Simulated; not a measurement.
# What a change does: single-point calculation on Cu

System: Cu (2 atoms in the cell).
Method of run 1: DFT, PBEsol, PAW with the program's default frozen-core files, scalar-relativistic, no spin polarisation.

Its volume is 0.58 times that of the source entry. Text and figures count atoms from 1; the logs count them from 0 in places.

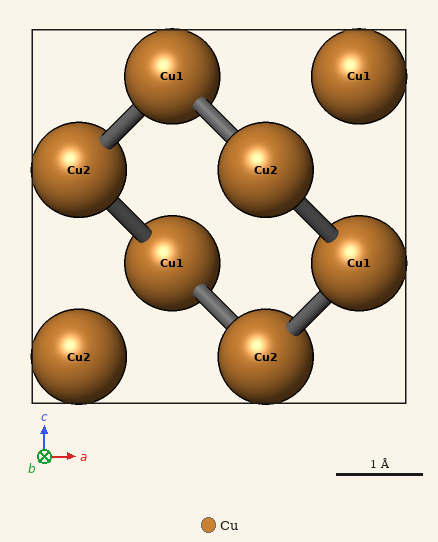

The structure (ball-and-stick view of the cell 4 times as large as that of the calculation, set on its symmetry axes, along the b axis; atoms are numbered from 1 in the order of the input). An atom can appear more than once, as a periodic image. Near neighbours in the periodic cell (some may lie outside the picture): Cu has 4 Cu at 1.89 Å.

Input file, run 1:
```yaml
crystal:
  lattice:
    - [0.0, 2.1815689304, 2.1815689304]
    - [2.1815689304, 0.0, 2.1815689304]
    - [2.1815689304, 2.1815689304, 0.0]
  atoms:
    - { symbol: Cu, position: [-0.125, -0.125, -0.125] }
    - { symbol: Cu, position: [0.125, 0.125, 0.125] }
kpoints:
  mp_grid: { grid: [14, 14, 14] }
scf:
  occupations: { method: fermi_dirac, width: 0.1 }
hamiltonian:
  xc: pbesol
  pseudopotentials: { kind: paw }
output:
  forces: true
  stress: true
  eigenvalues: true
  populations: true
```

Command:
```bash
dft run input.yaml --threads 1 --pin off --max-ram 2048MiB --backend cpu --events-out ev --progress --plain --runs-dir out
```

Hardware: 1 thread of Arm Neoverse V1, 112 GiB of memory available, shared host.

Output, shortened to warnings, some set-up lines, iterations and results (run 1):
```
Basis set: ecut = 420 eV, 411 PW (Γ), exchange–correlation on 48×48×48 points (8 copies of the dense FFT grid, shifted against one another)
Symmetry: 48 space group operations
k-points: 104 of 2744
Initial density: superposition of atomic densities (neutral atoms: chi_scale 0, normalization atom), corrected by the library's trained network
[...]
SCF iter   1: F=—  HF=-13171.297094 eV  |F-HF|=—  |Δ(HF+E_count)|=         —  Δρ=1.21e-2  dr2=1.50e-2  ethr=1.77e-3  ⟨swp⟩=5.7  Hψ=9194  notcnv=0
SCF iter   2: F=—  HF=-13171.296983 eV  |F-HF|=—  |Δ(HF+E_count)|=   1.11e-4  Δρ=5.23e-3  dr2=2.46e-3  ethr=3.94e-5  ⟨swp⟩=2.3  Hψ=5161  notcnv=0
SCF iter   3: F=—  HF=-13171.295945 eV  |F-HF|=—  |Δ(HF+E_count)|=   1.04e-3  Δρ=1.63e-3  dr2=2.35e-4  ethr=6.47e-6  ⟨swp⟩=2.0  Hψ=3840  notcnv=0
SCF iter   4: F=—  HF=-13171.296460 eV  |F-HF|=—  |Δ(HF+E_count)|=   5.15e-4  Δρ=6.79e-4  dr2=4.20e-5  ethr=6.19e-7  ⟨swp⟩=2.0  Hψ=3538  notcnv=0
SCF iter   5: F=—  HF=-13171.296487 eV  |F-HF|=—  |Δ(HF+E_count)|=   2.65e-5  Δρ=2.65e-4  dr2=4.80e-6  ethr=1.11e-7  ⟨swp⟩=2.0  Hψ=3544  notcnv=0
SCF iter   6: F=—  HF=-13171.296492 eV  |F-HF|=—  |Δ(HF+E_count)|=   4.80e-6  Δρ=1.23e-4  dr2=1.07e-6  ethr=1.26e-8  ⟨swp⟩=1.0  Hψ=2393  notcnv=0
SCF iter   7: F=-13171.296493 eV  HF=-13171.296493 eV  |F-HF|=7.01e-9  |Δ(HF+E_count)|=   8.53e-7  Δρ=1.61e-5  dr2=2.99e-8  ethr=2.63e-10  ⟨swp⟩=2.8  Hψ=9941  notcnv=0
SCF 1 converged in 7 iterations: F = -13171.296493 eV  dr2 = 2.99e-8
SCF converged after 7 iterations
Free energy (F): -13171.296493 eV
Harris-Foulkes:  -13171.296493 eV  (|F-HF|=7.01e-9)
Internal energy: -13171.277240 eV  (E = F + TS)
E sigma→0 (E₀):  -13171.286866 eV
Entropy (-TS):   -0.019253 eV (-9.626 meV/atom)
Fermi energy:    20.001255 eV
--- Per-component energies (eV) ---
  E_band       = -649.312053
  E_kinetic    = 614.240047
  E_local      = -8536.451129  (includes V_loc(G=0)·N_el)
  E_nonlocal   = 801.111457
  E_hartree    = 3811.490019
  E_xc         = -182.568586
  E_vxc        = -236.837964  (∫ρ·V_xc dr)
  E_paw        = -3261.644361  (= ΣΔE_a)
  E_vpaw       = -914.371087  (= ΣTr[D̂ρ^β])
  E_aug_tail   = 0.000606  (compensation charges beyond the density's cutoff)
  E_ewald      = -6417.867698
  E_core_change = 0.412404  (= ΣΔE_core)
  E_smearing   = -0.019253  (= −TS)
  E_closure    = -0.000000  (closes the sum)
  Σ components = -13171.296493   (vs F -13171.296493, Δ=0.00e0)
--- Forces (eV/Å), atoms counted from 1 ---
  atom   1  Cu    -0.00000000     0.00000000    -0.00000000
  atom   2  Cu     0.00000000     0.00000000     0.00000000
  max |Σ_I F_I| component: 6.48e-17 eV/Å
--- Stress (GPa, compression-positive) ---
      138.586467       0.000000       0.000000
        0.000000     138.586467      -0.000000
       -0.000000       0.000000     138.586467
  P = ⅓ Tr σ = 138.5865 GPa (1385.865 kbar)
--- Löwdin populations: 2 sites ---
  site symbol       q [e]
     0     Cu     18.8576
     1     Cu     18.8576
  spilling = 0.007494 (of n_electrons = 38.000000)
```

The input of run 2 differs as follows (lines with − go, lines with + come):
```diff
-    - { symbol: Cu, position: [-0.125, -0.125, -0.125] }
-    - { symbol: Cu, position: [0.125, 0.125, 0.125] }
+    - { symbol: Cu, position: [-0.125, -0.125, -0.125], spin: -4.0 }
+    - { symbol: Cu, position: [0.125, 0.125, 0.125], spin: -0.5 }
+  mixing: { algorithm: anderson, beta: 0.2 }
+accuracy: low
+magnetization:
+  spin_polarized: true
```

What does this change do to the results?

The energy is the same within 0.01 meV per atom. With spin allowed, the absolute moment of the cell comes to 0.00 μB. The SCF takes 23 iterations against 7. On the same kind of shared host run 2 took about 9.5 times as long. The two runs start from different initial densities, which also moves the count.

Output, shortened to warnings, some set-up lines, iterations and results (run 2):
```
WARN: the starting moments were not kept: the SCF closed with an absolute magnetisation of 7.7e-6 μB, where they sum to 4.5 μB in size (2 sites). That is at most 0.1 of that sum. Measured as dr2_m measures the in/out step, that magnetisation stands 1.0e-10 eV from none, at or under the dr2_threshold of 1.0e-7 eV: it is no larger than a step whose dr2_m would equal this threshold. The system may …
Basis set: ecut = 420 eV, 411 PW (Γ), exchange–correlation on 48×48×48 points (8 copies of the dense FFT grid, shifted against one another)
Symmetry: 24 space group operations
k-points: 104 of 2744 (time reversal used)
Initial density: superposition of atomic densities (chi_scale 0.1, normalization cell)
[...]
SCF iter   1: F=—  HF=-13169.574722 eV  |F-HF|=—  |Δ(HF+E_count)|=         —  Δρ=4.55e-1 (↑2.45e-1 ↓4.55e-1)  dr2=8.84e0  dr2_m=2.20e1  M=-0.825 μB ∫|m|=0.962 μB  β_m=0.20  …
SCF iter   2: F=—  HF=-13169.459002 eV  |F-HF|=—  |Δ(HF+E_count)|=   1.16e-1  Δρ=3.54e-1 (↑2.70e-1 ↓3.54e-1)  dr2=2.12e0  dr2_m=1.81e1  M=-0.429 μB ∫|m|=0.612 μB  β_m=0.20  …
SCF iter   3: F=—  HF=-13169.855962 eV  |F-HF|=—  |Δ(HF+E_count)|=   3.97e-1  Δρ=2.77e-1 (↑2.52e-1 ↓2.77e-1)  dr2=3.34e-1  dr2_m=1.32e1  M=-0.280 μB ∫|m|=0.451 μB  β_m=0.20  …
SCF iter   4: F=—  HF=-13170.213602 eV  |F-HF|=—  |Δ(HF+E_count)|=   3.58e-1  Δρ=2.22e-1 (↑2.17e-1 ↓2.22e-1)  dr2=8.29e-2  dr2_m=9.18e0  M=-0.220 μB ∫|m|=0.370 μB  β_m=0.20  …
SCF iter   5: F=—  HF=-13170.500850 eV  |F-HF|=—  |Δ(HF+E_count)|=   2.87e-1  Δρ=1.89e-1 (↑1.89e-1 ↓1.75e-1)  dr2=3.30e-2  dr2_m=6.31e0  M=-0.185 μB ∫|m|=0.303 μB  β_m=0.20  …
[... 14 lines ...]
SCF iter  20: F=-13171.296493 eV  HF=-13171.296493 eV  |F-HF|=1.63e-8  |Δ(HF+E_count)|=   1.71e-7  Δρ=4.11e-6 (↑4.11e-6 ↓3.40e-6)  dr2=5.50e-9  dr2_m=1.40e-9  M=0.000 μB …
SCF iter  21: F=-13171.296493 eV  HF=-13171.296493 eV  |F-HF|=3.12e-8  |Δ(HF+E_count)|=   1.55e-8  Δρ=3.10e-6 (↑3.10e-6 ↓3.05e-6)  dr2=2.51e-9  dr2_m=1.03e-9  M=-0.000 μB …
SCF iter  22: F=—  HF=-13171.296493 eV  |F-HF|=—  |Δ(HF+E_count)|=   1.57e-8  Δρ=2.92e-6 (↑2.78e-6 ↓2.92e-6)  dr2=1.31e-9  dr2_m=1.15e-9  M=-0.000 μB ∫|m|=0.000 μB  β_m=0.34  …
SCF iter  23: F=-13171.296493 eV  HF=-13171.296493 eV  |F-HF|=7.15e-10  |Δ(HF+E_count)|=   4.90e-8  Δρ=8.10e-7 (↑7.41e-7 ↓8.10e-7)  dr2=2.61e-10  dr2_m=2.22e-11  M=0.000 μB …
SCF 1 converged in 23 iterations: F = -13171.296493 eV  dr2 = 2.61e-10
WARN: the starting moments were not kept: the SCF closed with an absolute magnetisation of 7.7e-6 μB, where they sum to 4.5 μB in size (2 sites). That is at most 0.1 of that sum. Measured as dr2_m measures the in/out step, that magnetisation stands 1.0e-10 eV from none, at or under the …
this state was not tested for a lower state beside it, because the mixer in use, unlike msr1, does not test its closes by its own steps (another_mixer; see scf.mixing.algorithm and scf.lower_state_search)
SCF converged after 23 iterations
Magnetization: 0.0000 μB (19.0000 up, 19.0000 down)
Absolute magnetization: 0.0000 μB (∫|ρ↑−ρ↓|, with the PAW one-centre terms)
Spin contamination: 0.0000 ħ² per cell (⟨S²⟩ above its minimum at these occupations)
Per-site moments (μB) at R_I (Å): [(5.2956806210850615e-6, 0.7793338219562139), (1.068481128047519e-6, 0.7793338219562139)]
Free energy (F): -13171.296493 eV
Harris-Foulkes:  -13171.296493 eV  (|F-HF|=7.15e-10)
Internal energy: -13171.277240 eV  (E = F + TS)
E sigma→0 (E₀):  -13171.286866 eV
Entropy (-TS):   -0.019253 eV (-9.626 meV/atom)
Fermi energy:    20.001222 eV
--- Per-component energies (eV) ---
  E_band       = -649.314250
  E_kinetic    = 614.240019
  E_local      = -8536.456202  (includes V_loc(G=0)·N_el)
[...]
```

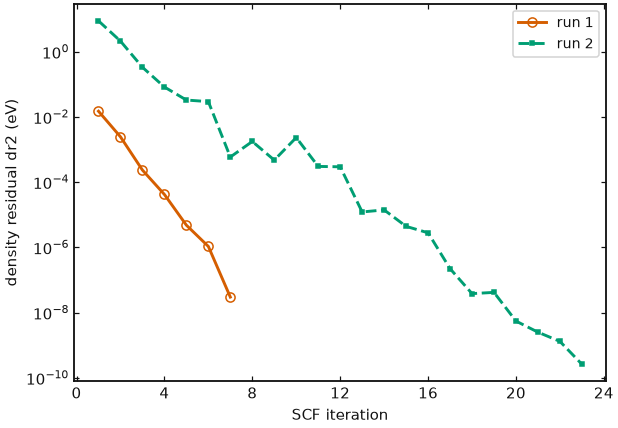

Convergence of the two runs: density residual dr2 against the SCF iteration. Run 1 takes 7 iterations in all, and run 2 takes 23.

The two runs side by side:

| quantity | run 1 | run 2 |
| --- | --- | --- |
| outcome | converged | converged |
| free energy per atom (eV) | −6585.6482 | −6585.6482 |
| energy per atom, smearing taken to zero (eV) | −6585.6434 | −6585.6434 |
| pressure (GPa) | 138.59 | 138.59 |
| largest force (eV/Å) | 0.000 | 0.000 |
| SCF iterations | 7 | 23 |
| irreducible k-points | 104 | 104 |
| plane waves at Γ | 411 | 411 |
| net moment of the cell (μB) | – | 0.00 |
| absolute moment of the cell (μB) | – | 0.00 |
| wall time (shared host) | 4.1 s | 39 s |

For run 1: The cell is under a pressure of 139 GPa at this level, so it is not at its volume of zero pressure. For run 2: These settings are looser than, or depart from, a standard set-up, so the numbers are not reference values for this system. Warnings: starting moments were lost or changed; no lower state was ruled out. The input asks for low accuracy.
